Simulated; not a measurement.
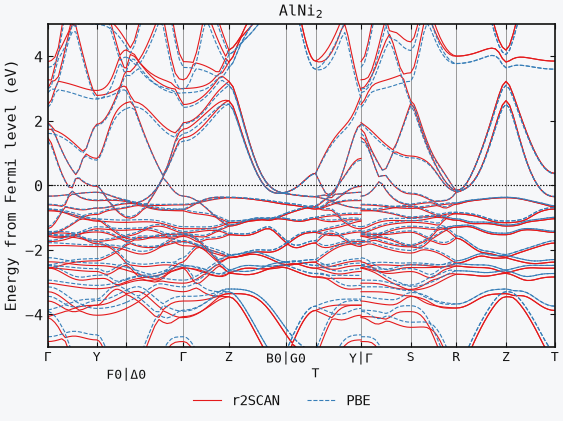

Band structures of AlNi2, space group Cmcm (No. 63), 6 atoms in the cell, by two methods on the same cell. Each is counted from its own Fermi level.

### What changes from one method to the other?

Both give a metal. The 9 bands that come within 1 eV of the Fermi level differ by 0.05 eV on average and by 0.27 eV at most (between Γ and Y).

Settings. r2SCAN: DFT r2SCAN, scalar-relativistic, plane waves, PAW, no spin polarisation, 10×10×10 k mesh, 500 eV cutoff. PBE: DFT PBE, scalar-relativistic, plane waves, PAW, no spin polarisation, 10×10×10 k mesh, 420 eV cutoff, Gaussian smearing of 0.1 eV.

The run has no spin polarisation, so a magnetic state may lie lower. The structure is an invented one, so it need not be a known or stable phase.

Wall-clock times with 6 atoms in the input: PBE single point, 44 s; r2SCAN single point, 77 s. They ran on 4 threads of Arm Neoverse V1. Each time covers all that its run computed. The hosts were shared with other jobs. The program was a development build.
